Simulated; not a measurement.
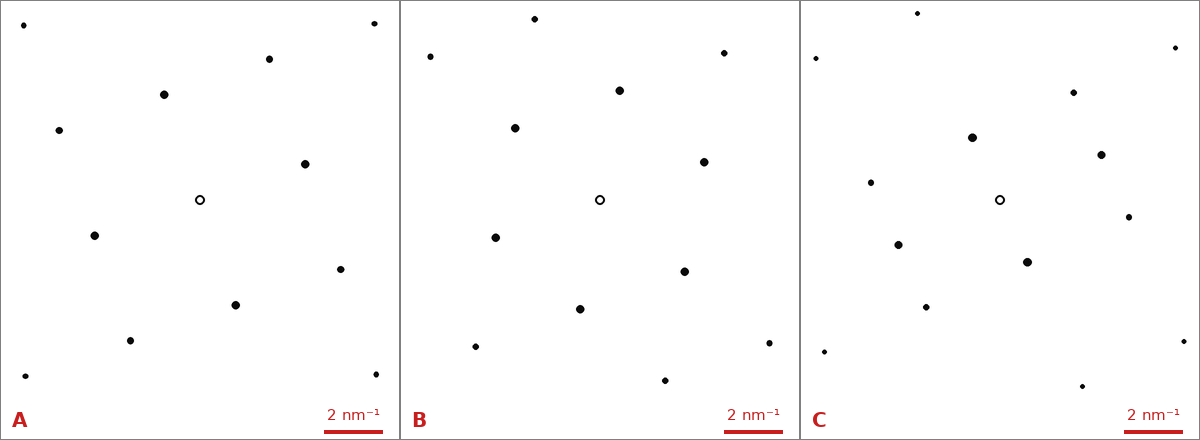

Kinematic zone-axis patterns, calculated for 120 keV electrons with B = 0.5 Å².

All three come from Na, space group Fd-3m (No. 227), a = 7.28 Å. Structure: the input geometry of an electronic-structure calculation (not necessarily at equilibrium); the starting structure was generated, so it need not be a known form of this composition.

### Assign the zone axes [001], [111], [211] to A, B and C.

A is [001]: square net of 2 -2 0 at d = 2.57 Å and 2 2 0 at d = 2.57 Å, at 90.0°. B is [111]: hexagonal net of -2 2 0 at d = 2.57 Å and -2 0 2 at d = 2.57 Å, at 60.0°. C is [211]: rectangular net of -1 1 1 at d = 4.20 Å and 0 -2 2 at d = 2.57 Å, at 90.0°.

The run behind this (2 atoms in its input) took 1.6 s of wall time on 2 threads (processor not recorded). The program was a development build.
